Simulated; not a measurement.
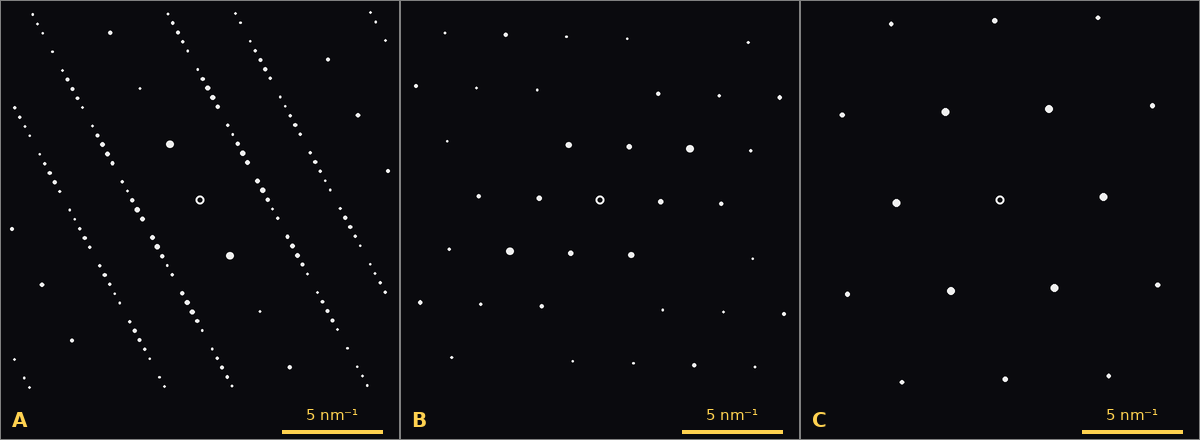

Simulated selected-area electron diffraction patterns (120 kV, kinematic approximation, thin crystal, B = 0.5 Å² for all atoms).

All three come from AlP, space group P6_3mc (No. 186), a = 3.866 Å, c = 18.967 Å (hexagonal axes). Structure: the end point of a relaxation with DFT PBEsol, scalar-relativistic, plane waves, PAW; the starting structure was generated, so it need not be a known form of this composition.

```cif
data_structure
_symmetry_space_group_name_H-M 'P6_3mc'
_symmetry_Int_Tables_number 186
_cell_length_a 3.8658
_cell_length_b 3.8658
_cell_length_c 18.9674
_cell_angle_alpha 90.000
_cell_angle_beta 90.000
_cell_angle_gamma 120.000
_cell_volume 245.49
loop_
_atom_site_label
_atom_site_type_symbol
_atom_site_symmetry_multiplicity
_atom_site_Wyckoff_symbol
_atom_site_fract_x
_atom_site_fract_y
_atom_site_fract_z
_atom_site_occupancy
Al1 Al 2 a 0.00000 0.00000 0.00001 1
P1 P 2 a 0.00000 0.00000 0.12529 1
Al2 Al 2 b 0.33333 0.66667 0.16672 1
P2 P 2 b 0.33333 0.66667 0.29164 1
Al3 Al 2 b 0.66667 0.33333 0.33321 1
P3 P 2 b 0.66667 0.33333 0.45813 1
```

Assign the zone axes [001], [100], [211] to A, B and C.

A is [100]: rectangular net of 0 0 -1 (itself extinct) at d = 18.97 Å and 0 1 0 (itself too weak to see) at d = 3.35 Å, at 90.0°. B is [211]: centred rectangular net of 0 1 -1 at d = 3.30 Å and -1 1 1 at d = 3.30 Å, at 63.0°. C is [001]: hexagonal net of 2 -1 0 at d = 1.93 Å and 1 1 0 at d = 1.93 Å, at 60.0°.

The PBEsol cell relaxation behind this (12 atoms in its input) took 38 s (wall time) on one thread of Intel Xeon 6975P-C (Granite Rapids), with a peak memory of 0.56 GiB. The command was `dft run input.yaml --threads 1 --pin off --max-ram 2560MiB --backend cpu --events-out ev --progress --plain --runs-dir out`. The host was shared with other jobs. The program was a development build.
